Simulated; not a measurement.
## Geometry relaxation of La4Sb4O (part 3 of 3)

The same run, continued: La4Sb4O (slab, 9 atoms in the cell); DFT PBE, scalar-relativistic, plane waves, PAW, no spin polarisation; cutoff 420 eV, 6×5×1 k-mesh, Gaussian smearing of 0.1 eV. The input holds or restrains some coordinates. It belongs to a series of runs on one base structure; here: O over the place (2/4, 0/4) of the surface cell, its height relaxed.

Geometry of the input (Å; fractional positions):
```
4.6323  0.0000  0.0000
0.0000  6.5510  0.0000
0.0000  0.0000  25.9484
La 0.5000  0.0000  0.3276
Sb 0.5000  0.5000  0.3276
La 0.0000  0.5000  0.4168
Sb 0.0000  0.0000  0.4168
La 0.5000  0.0000  0.5107
Sb 0.5000  0.5000  0.5088
La 0.0000  0.5000  0.5902
Sb 0.0000  0.0000  0.5972
O  0.5000  0.0000  0.6165
```

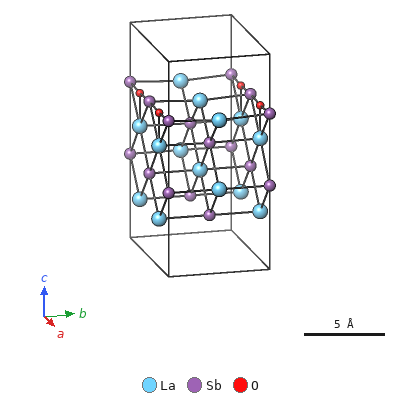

*The geometry at step 6 of the log (ball-and-stick view of the 2 × 1 repeat of the cell, with the vacuum cut short, seen slightly off an axis).*

Results in brief

| quantity | value |
| --- | --- |
| outcome | converged under the restraints of the input |
| electrons treated | 110 |
| free energy | −51512.0278 eV |
| work function, top face | 3.09 eV |
| work function, bottom face | 3.18 eV |
| Fermi energy | 1.566 eV |
| gap on the k-point mesh | none (metallic) |
| final volume | 787.43 Å³ |
| work function (upper face) | 3.09 eV |
| largest force (length of the vector) at the end, held atoms and coordinates included | 1.050 eV/Å |
| hardware | 4 threads of Arm Neoverse V1, 24 GiB of memory available, shared host |
| wall time | 2.9 min (CPU time 11 min) |
| peak memory | 1.7 GiB |

Notes

The program warns: the exchange-correlation potential is rough where the density is thin.
